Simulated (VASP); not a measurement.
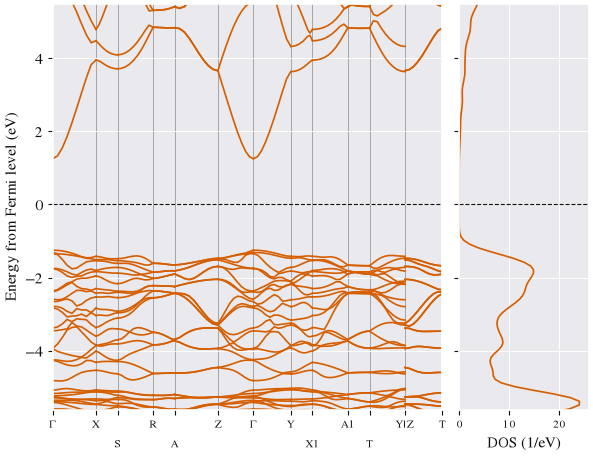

Band structure and density of states. Energies are counted from the Fermi level, put mid-gap where there is a gap. The DOS curve is built from the levels of the k mesh with Gaussians 0.55 eV wide, which also blur the band edges; ripples of that width can come from the mesh.

System: Mg₂ZnO₃, space group Cmc2_1 (No. 36), 12 atoms in the primitive cell.

```
Mg Zn O
1.0
     4.93612   -2.85094    0.00000
     4.93612    2.85094    0.00000
     0.00000    0.00000    5.21447
Mg Zn O
4 2 6
Cartesian
  6.5797 -0.9561 2.6047
  6.5797 0.9561 5.2119
  3.2925 0.9561 5.2119
  3.2925 -0.9561 2.6047
  4.9361 1.8935 2.5889
  4.9361 -1.8935 5.1962
  6.5998 0.9349 1.9935
  3.2724 0.9349 1.9935
  4.9361 -1.8892 2.0066
  6.5998 -0.9349 4.6008
  3.2724 -0.9349 4.6008
  4.9361 1.8892 4.6138
```

Method: PBE, VASP PAW PBE potentials, release 64 (Mg, Zn, O), no spin polarisation, no spin-orbit coupling, 6×6×6 k mesh, 520 eV cutoff, Gaussian smearing of 0.03 eV (VASP 6.6.1).

### Read off the fundamental gap and say whether it is direct.

A semiconductor. The gap along this path is 2.50 eV and direct: both edges lie at Γ.

### How many bands meet at the valence-band top?

The top valence level at Γ is a single band, not degenerate (spin aside). The next level lies only 0.06 eV lower.

LDA, GGA and most meta-GGA functionals understate gaps. The cell was built by a generator and needn't be a form met in nature. In reduced coordinates of the cell that was run, X is (0.333, −0.333, 0), S is (0, −0.5, 0), R is (0, −0.5, −0.5), A is (0.333, −0.333, −0.5), Z is (0, 0, −0.5), Y is (−0.5, −0.5, 0), X1 is (−0.333, −0.667, 0), A1 is (−0.333, −0.667, −0.5) and T is (−0.5, −0.5, −0.5).

The PBE band structure behind this (12 atoms in its input) took 4.7 min of wall time on 2 MPI ranks of Intel Xeon 6975P-C (Granite Rapids). The command was `mpirun -np 2 vasp_std > vasp.out`. The host was shared with other jobs.
